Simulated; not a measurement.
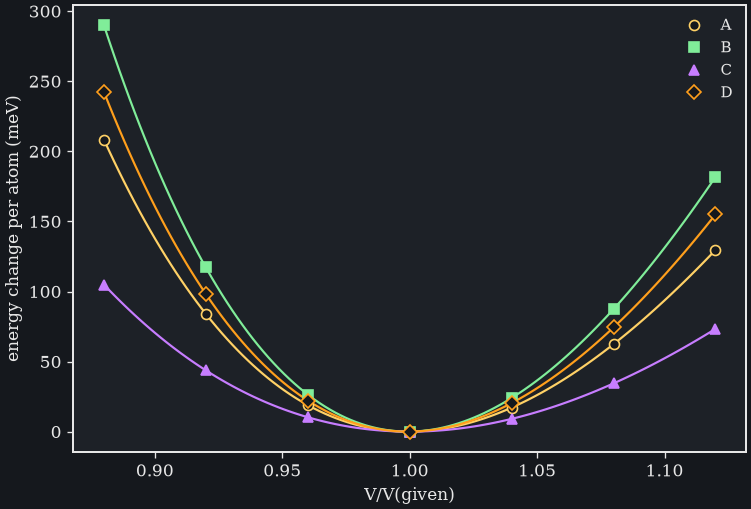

The plot gives the computed energy change per atom against V/V(given), with one curve for each element, for Ir, Rh, Ru and Ti (all in space group P6_3/mmc (No. 194)). The labels are replaced by letters.

Calculation: plane-wave DFT, scalar-relativistic PAW made under PBE with cores redone for the functional, no dispersion; the given relaxed cell is scaled uniformly, energy at zero smearing counts from the unscaled cell, pressure at the given Fermi-Dirac smearing is positive in compression. Level: PBE, spin-polarised.

```csv
setting,value
wave cutoff,420 eV
smearing width,0.05 eV
```

Q: Which letter stands for which compound?

A: A: Rh; B: Ir; C: Ti; D: Ru.

Limits of the calculation: search for a lower magnetic state is off.

Cost: 28 timed runs behind this (PBE equation of state; inputs of 4 atoms) took 13 to 25 s of wall time each (median 18 s), on 2 threads of various Arm Neoverse and Intel Xeon processors. The hosts were shared with other jobs. The program was a development build.
